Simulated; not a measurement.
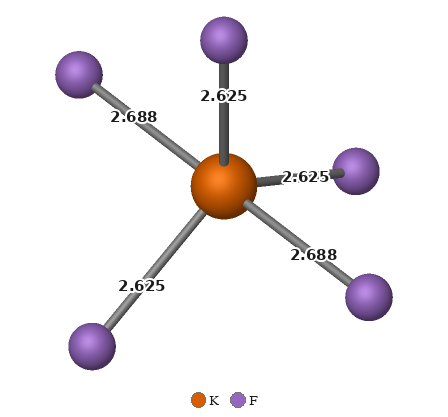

The surroundings of site K1 (at 0.333, 0.667, 0.750) in KF (P6_3/mmc, No. 194), with bond lengths in Å.

Origin of the cell: the input geometry of an electronic-structure calculation (not necessarily at equilibrium); the starting structure was generated, so it need not be a known form of this composition.

```
CELL_PARAMETERS angstrom
4.54746 0.00000 0.00000
-2.27373 3.93822 0.00000
0.00000 0.00000 5.37522
ATOMIC_POSITIONS crystal
K 0.33333 0.66667 0.75000
K 0.66667 0.33333 0.25000
F 0.33333 0.66667 0.25000
F 0.66667 0.33333 0.75000
```

Bond valence s = exp((R0 − d)/b), R0 fitted to published crystal structures with b = 0.37 Å; R0 in Å: K+–F 1.971.

### Calculate the bond-valence sum of K1 from the bonds drawn.

3 × 0.171 + 2 × 0.144 = 0.80 v.u., against a formal valence of 1: underbonded (bonds long for this ion) by 0.20.

### And over the whole structure?

| site | x, y, z | formal valence | bond-valence sum | difference |
| --- | --- | --- | --- | --- |
| K1 | 0.333, 0.667, 0.750 | +1 | 0.80 | -0.20 |
| F1 | 0.333, 0.667, 0.250 | −1 | 0.80 | -0.20 |

These sums include all anions within 5 Å. The global instability index (root mean square of the differences over all atoms) is 0.20 v.u.: above 0.2, which by the usual rule of thumb marks a strained structure, or a parameter that doesn't suit the bond. The cell was not relaxed for this table, and a volume that is off by a few per cent shifts all sums together.

Cost: the run behind this (4 atoms in its input) needed 25 s on one thread of Intel Xeon Platinum 8559C (Emerald Rapids), with a peak memory of 0.5 GiB. The command was `dft run input.yaml --threads 1 --pin off --max-ram 3072MiB --backend cpu --events-out ev --progress --plain --runs-dir out`. The host was shared, so the time is rough. The program was a development build.
